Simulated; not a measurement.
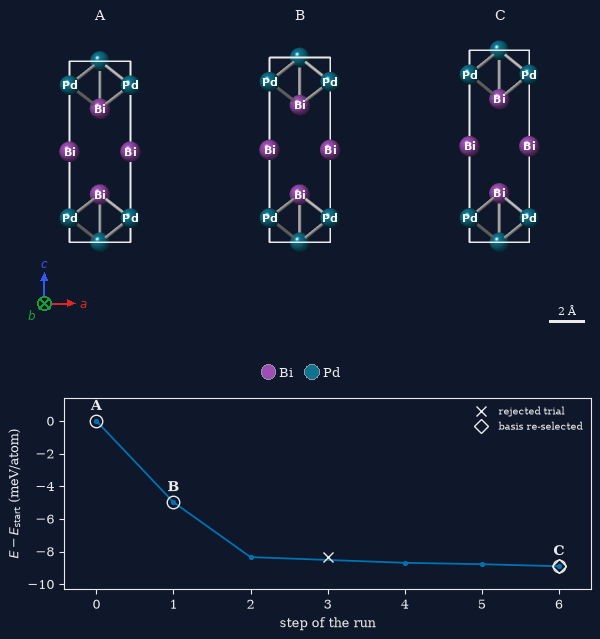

Frames of a relaxation of a crystal of BiPd (a generated structure, set up in P4/mmm), marked on the history of the run. A ball-and-stick model of the cell of the calculation, seen along the b axis.

These are results of DFT PBE, scalar-relativistic, plane waves, PAW, not measurements.

Input file:
```yaml
crystal:
  lattice:
    - [3.5720275732, 0.0, 0.0]
    - [0.0, 3.5720275732, 0.0]
    - [0.0, 0.0, 10.6229247372]
  atoms:
    - { symbol: Bi, position: [0.5, 0.5, 0.7365383247] }
    - { symbol: Bi, position: [0.0, 0.0, 0.5] }
    - { symbol: Bi, position: [0.5, 0.5, 0.2634616753] }
    - { symbol: Pd, position: [0.0, 0.0, 0.1333307448] }
    - { symbol: Pd, position: [0.5, 0.5, 0.0] }
    - { symbol: Pd, position: [0.0, 0.0, 0.8666692552] }
basis:
  ecutwfc: 420
kpoints:
  mp_grid: { grid: [10, 10, 4] }
hamiltonian:
  xc: pbe
scf:
  occupations: { method: gaussian, width: 0.1 }
output:
  forces: true
  stress: true
  eigenvalues: true
relax:
  adjacent_minimum: "off"
  f_tol: 0.01
  max_steps: 80
  cell: { stress_tol: 0.05 }
```

Run as
```bash
dft run input.yaml --threads 1 --pin off --max-ram 2560MiB --backend cpu --events-out ev --progress --plain --runs-dir out
```

**What happens along the run?**

Over 4 accepted moves (6 points after the start) the energy falls by 8.9 meV per atom. The largest force component goes from 0.17 to 0.0019 eV/Å. Pressure: 0.34 GPa at the start and 0.01 GPa at the end. The line search rejected the trial step at point 3 of the run, counted from 0. At 1 point the geometry stayed and the basis and grid were re-selected for the new cell (energy shift of 0.1 meV per atom at most each time). The largest moves relative to the cell, 0.097 Å, are those of Bi1 and Bi3. Bi3 goes along −c. By element the largest moves are Bi 0.097 Å, Pd 0.080 Å. The volume changes by +2.0 %, with a = b 3.572 → 3.505 Å (−1.9 %), c 10.623 → 11.255 Å (+6.0 %). Among the contacts that change: Bi1–Pd5 2.799 → 2.868 Å, Pd4–Pd5 2.896 → 2.857 Å, Bi1–Pd6 2.879 → 2.870 Å, Pd4–Pd6 2.833 → 2.840 Å. Among the angles between lasting bonds that change: Pd6–Bi1–Pd6 122.6° → 119.4°. The space group stays P4/mmm (No. 123). From step 0 to 1: Bi atoms move most (0.06 Å), volume +0.9 %, energy −5.0 meV per atom. From step 1 to 6: Pd atoms move most (0.06 Å), volume +1.1 %, energy −3.9 meV per atom.

```json
{"step": "0", "E − E(0), meV/atom": "0.00", "largest force component, eV/Å": "0.1667", "pressure, GPa": "0.34", "volume, Å³/atom": "22.590", "note": ""}
{"step": "1", "E − E(0), meV/atom": "-4.98", "largest force component, eV/Å": "0.0920", "pressure, GPa": "0.44", "volume, Å³/atom": "22.786", "note": ""}
{"step": "2", "E − E(0), meV/atom": "-8.34", "largest force component, eV/Å": "0.0398", "pressure, GPa": "-0.19", "volume, Å³/atom": "23.087", "note": ""}
{"step": "3", "E − E(0), meV/atom": "-8.32", "largest force component, eV/Å": "0.0555", "pressure, GPa": "0.77", "volume, Å³/atom": "22.879", "note": "rejected"}
{"step": "4", "E − E(0), meV/atom": "-8.69", "largest force component, eV/Å": "0.0131", "pressure, GPa": "-0.07", "volume, Å³/atom": "23.039", "note": ""}
{"step": "5", "E − E(0), meV/atom": "-8.78", "largest force component, eV/Å": "0.0017", "pressure, GPa": "0.01", "volume, Å³/atom": "23.046", "note": ""}
{"step": "6", "E − E(0), meV/atom": "-8.90", "largest force component, eV/Å": "0.0019", "pressure, GPa": "0.01", "volume, Å³/atom": "23.046", "note": "same geometry, new basis"}
```

Run time: the PBE cell relaxation behind this (6 atoms in its input) took 6.5 min of wall time on one thread of AMD EPYC (Zen 3), with a peak memory of 0.66 GiB. The host was shared, so the time is rough. The program was a development build.
